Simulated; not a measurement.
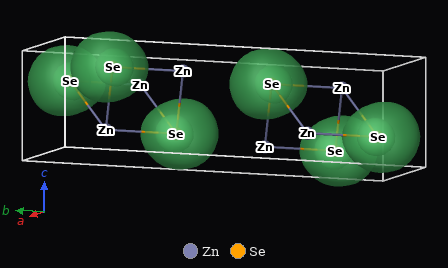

*ZnSe. Isosurface of the electron localisation function at 0.7 (green), seen at an oblique angle. Core shells and regions of very low density are left out. Sticks mark near contacts.*

Space group Cmcm; a cell that goes back to a database of computed crystals (as listed there, or changed since), not necessarily the ambient phase; started from the TlCl-63 prototype, which need not be the ambient phase.

Theory: DFT, r2SCAN+rVV10, plane waves, PAW.

In a PAW calculation such maps are meaningful between the atoms, not at the nuclei.

Input

```
crystal:
  lattice:
    - [1.8053209855, -6.5492461148, 0.0]
    - [1.8053209855, 6.5492461148, 0.0]
    - [0.0, 0.0, 3.6054091136]
  atoms:
    - { symbol: Zn, position: [0.3238406156, 0.6761593844, 0.75] }
    - { symbol: Zn, position: [0.6761593844, 0.3238406156, 0.25] }
    - { symbol: Se, position: [0.8674656462, 0.1325343538, 0.25] }
    - { symbol: Se, position: [0.1325343538, 0.8674656462, 0.75] }
kpoints:
  mp_grid: { grid: [6, 6, 6] }
hamiltonian:
  xc: r2scan
  dispersion: rvv10
scf:
  occupations: { method: fermi_dirac, width: 0.03 }
relax:
  f_tol: 0.01
  cell: {}
  max_steps: 120
output:
  write_density: true
  write_potential: true
  elf: true
  volumetric_format: npy
```

Run with:

```sh
dft run input.yaml --threads 2 --pin off --max-ram 2211MiB --backend cpu --events-out ev --progress --plain --runs-dir out
```

Below, planes, directions and counts refer to the conventional cell (a = 3.63 Å, b = 12.83 Å, c = 3.64 Å, α = 90.00°, β = 90.00°, γ = 90.00°).

The fields are those of the run's last geometry, not of the input's.

**Describe the localisation domains.**

The surface consists of four regions wrapped around Se (the valence shell of each), counted in one cell of 8 atoms. Regions shared between cells count once. Profiles from the grid: Zn–Se (2.51 Å): the ELF is about 0.60 at the midpoint. Zn–Se (2.62 Å): the ELF is about 0.50 at the midpoint.

**Metal or insulator at this level of theory?**

It is gapped, with a Kohn–Sham gap of 0.34 eV on the k-point mesh, an upper bound to the gap of this method.

The r2SCAN+rVV10 relaxation behind this (4 atoms in its input) took 83 s of wall time on 2 threads of Arm Neoverse V2, with a peak memory of 1 GiB. The host was shared, and the program was a development build.
